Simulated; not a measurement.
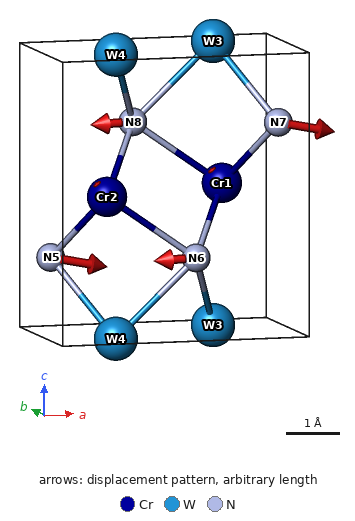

One vibrational mode of crystalline CrWN2 (a generated structure) at the zone centre. The red arrows give the relative displacements of the atoms. The picture is a ball-and-stick view of the cell of the calculation, seen slightly off an axis. Only the shorter bonds are drawn.

The calculation used DFT PBE, scalar-relativistic, plane waves, PAW. Set-up: plane-wave cutoff 420 eV; k-point mesh 8 × 16 × 8; occupations fermi dirac; smearing width 0.15 eV; no spin polarisation.

The frequencies depend somewhat on the k-mesh and the smearing.

What mode is this, and where does it lie in the spectrum?

Answer. This is the B_u mode at 615 cm⁻¹, optical level 20 of 21, counted from below, infrared-active by symmetry. The W atoms hardly move; it stretches the shortest Cr–N bonds (1.98 Å); the kinetic energy is shared as N 99 %, Cr 1 %. The crystal is a metal, so free carriers screen the infrared response.

Limits of the set-up: an element that often carries a moment was run without spin polarisation.

The PBE phonon run behind this took 13 min on 4 threads of Arm Neoverse N1, with a peak memory of 3.6 GiB. The command was `dft run input.yaml --threads 4 --pin off --max-ram 8192MiB --backend cpu --events-out ev --progress --plain --runs-dir out`. The host was shared, so the time is rough. The program was a development build.
